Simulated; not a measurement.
Single-point calculation of PtSe (part 1 of 2)

PtSe (4 atoms in the cell), computed with DFT LDA+U, scalar-relativistic, plane waves, PAW, Ueff = 2 eV on Pt atom 1 d; Ueff = 2 eV on Pt atom 3 d, spin-polarised.

The structure was built on a prototype by a generator; it need not be a known phase. It belongs to a series of runs on one base structure; here: natural orbitals of the symmetric run, filled by rank. Figures and captions count atoms from 1; the log counts them from 0 in places.

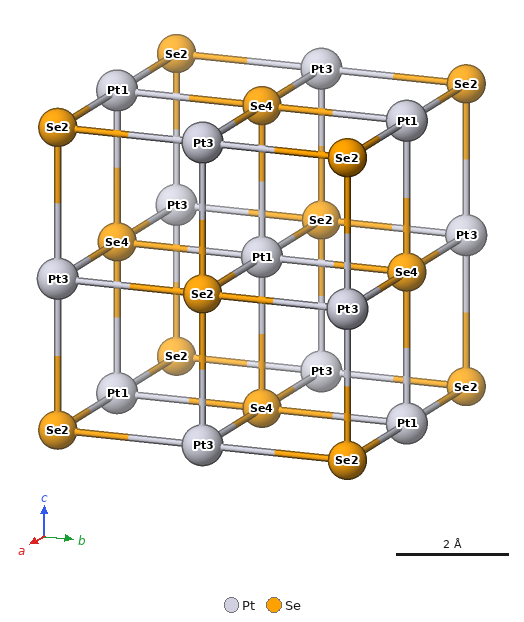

Figure 1. The structure (ball-and-stick view of the cell 2 times as large as that of the calculation, set on its symmetry axes, seen slightly off an axis; atoms are numbered from 1 in the order of the input). An atom can appear more than once, as a periodic image. Near neighbours in the periodic cell (some may lie outside the picture): Pt has 6 Se at 2.80 Å; Se has 6 Pt at 2.80 Å.

### Results in brief

| quantity | value |
| --- | --- |
| outcome | converged |
| space group (tolerance 0.01 Å) | Fm-3m (225) |
| electrons treated | 68 |
| free energy | −35253.4722 eV |
| Fermi energy | 11.400 eV |
| gap on the k-point mesh | none (metallic) |
| net moment of the cell | 0.00 μB |
| integrated absolute moment | 0.00 μB |
| pressure | −20.94 GPa |
| largest force (length of the vector) | under 0.001 eV/Å |
| hardware | 2 threads of Arm Neoverse V2, 24 GiB of memory available, shared host |
| wall time | 13 s (CPU time 25 s) |
| peak memory | 0.59 GiB |

The program warns: starting moments were lost or changed; the typed occupations were not kept. Spin–orbit coupling is left out, which matters for Pt. The cell is under a tension of 21 GPa at this level, so it is not at its volume of zero pressure.

### The input
```yaml
crystal:
  lattice:
    - [0.0, 2.79841113, 2.79841113]
    - [5.59682226, 2.79841113, 2.79841113]
    - [5.59682226, 5.59682226, 0.0]
  atoms:
    - { symbol: Pt, position: [0.5, 0.5, 0.0], spin: 2.0 }
    - { symbol: Se, position: [0.0, 0.0, 0.0] }
    - { symbol: Pt, position: [0.5, 0.5, 0.5], spin: -2.0 }
    - { symbol: Se, position: [0.0, 0.0, 0.5] }
basis:
  ecutwfc: 420
  ecutrho_ratio: 4
kpoints:
  mp_grid: { grid: [6, 6, 6] }
hamiltonian:
  xc: lda
  hubbard:
    sites:
      - { site: 0, l: d, u_eff: 2.0, starting_ns: [{ spin: up, occupation_matrix: s0up }, { spin: down, occupation_matrix: s0down }] }
      - { site: 2, l: d, u_eff: 2.0, starting_ns: [{ spin: up, occupation_matrix: s2up }, { spin: down, occupation_matrix: s2down }] }
    occupation_matrices:
      s0up:
        matrix:
          - [0.97, 0.0, 0.0, 0.0, 0.0]
          - [0.0, 0.97, 0.0, 0.0, 0.0]
          - [0.0, 0.0, 0.97, 0.0, 0.0]
          - [0.0, 0.0, 0.0, 0.97, 0.0]
          - [0.0, 0.0, 0.0, 0.0, 0.97]
      s0down:
        matrix:
          - [0.02, 0.0, 0.0, 0.0, 0.0]
          - [0.0, 0.97, 0.0, 0.0, 0.0]
          - [0.0, 0.0, 0.97, 0.0, 0.0]
          - [0.0, 0.0, 0.0, 0.02, 0.0]
          - [0.0, 0.0, 0.0, 0.0, 0.97]
      s2up:
        matrix:
          - [0.02, 0.0, 0.0, 0.0, 0.0]
          - [0.0, 0.97, 0.0, 0.0, 0.0]
          - [0.0, 0.0, 0.97, 0.0, 0.0]
          - [0.0, 0.0, 0.0, 0.02, 0.0]
          - [0.0, 0.0, 0.0, 0.0, 0.97]
      s2down:
        matrix:
          - [0.97, 0.0, 0.0, 0.0, 0.0]
          - [0.0, 0.97, 0.0, 0.0, 0.0]
          - [0.0, 0.0, 0.97, 0.0, 0.0]
          - [0.0, 0.0, 0.0, 0.97, 0.0]
          - [0.0, 0.0, 0.0, 0.0, 0.97]
    ns_hold: { iters: 10 }
scf:
  occupations: { method: gaussian, width: 0.05 }
  lower_state_search: "off"
  max_iter: 150
output:
  forces: true
  stress: true
  eigenvalues: true
  populations: true
  hubbard: { sites: [{ site: 0, l: d }, { site: 2, l: d }] }
  write_density: true
  write_potential: true
  elf: true
  volumetric_format: npy
magnetization:
  spin_polarized: true
```

Launched with:
```bash
dft run input.yaml --threads 2 --pin off --max-ram 3072MiB --backend cpu --events-out ev --progress --plain --runs-dir out
```

### Log
```
Pt: projections on atomic orbitals take those of the free atom [Kr 4d10 4f14] 5s2 5p6 5d9 6s1, of charge +0.00 (hamiltonian.pseudopotentials.projection_atoms); the dataset's partial waves leave at most 9.1e-5 of an orbital's norm unspanned inside its sphere
Se: projections on atomic orbitals take those of the free atom [Ar] 3d10 4s2 4p4, of charge +0.00 (hamiltonian.pseudopotentials.projection_atoms); the dataset's partial waves leave at most 2.3e-6 of an orbital's norm unspanned inside its sphere
Engine: dft, aarch64-unknown-linux-gnu
Pseudopotentials: kind: paw
Pseudopotential: Pt, paw, valence charge 18, recommended cutoff 420 eV (normal), Pt.paw
Pseudopotential: Se, paw, valence charge 16, recommended cutoff 420 eV (normal), Se.paw
Functional definition: SPW92
  exchange = slater_x
  correlation = pw_c
Crystal: 4 atoms, lattice volume = 87.659 Å³
Basis set: ecut = 420 eV, 1715 PW (Γ)
Bands: 44, of which v1, the nominal top of the filled ones, is band 34 counted from 1 (33 counted from 0)
Symmetry: 16 space group operations
Space group: P4/mmm (ITA 123), of the structure as read, at distance tolerance 4.4e-5 Å
Magnetic group: BNS 123.350 (UNI 1010), of the structure as read, at distance tolerance 4.4e-5 Å
k-points: 40 of 216
Non-local potential: Pt, projectors of the file, l = 0: 3, l = 1: 2, l = 2: 2, l = 3: 1
Non-local potential: Se, projectors of the file, l = 0: 2, l = 1: 2, l = 2: 3, l = 3: 1
PAW form: soft (Blöchl's): semilocal exchange-correlation on the pseudo side does not see the compensation charge
PAW frozen core: Pt, regenerated for the run's functional, and the local potential with it (the file was generated under x = pbe(κ = 0.804, μ = 0.2195149727645171), c = pbe(β = 0.06672455060314922))
PAW frozen core: Se, regenerated for the run's functional, and the local potential with it (the file was generated under x = pbe(κ = 0.804, μ = 0.2195149727645171), c = pbe(β = 0.06672455060314922))
PAW one-centre angular grid: Pt, 590 points (default); XC on 64 Gauss nodes
PAW one-centre angular grid: Se, 590 points (default); XC on 64 Gauss nodes
Initial density: superposition of atomic densities (chi_scale 0.1, normalization cell)
Starting moments: Σ|m| = 4 μB on 2 of 4 sites
Starting magnetic order: antiferromagnet; a translation exchanges its spin sublattices: spin-degenerate at every k-point
Initial wavefunctions: pseudopotential atomic-orbital guess
Functional: x = slater, c = lda
```
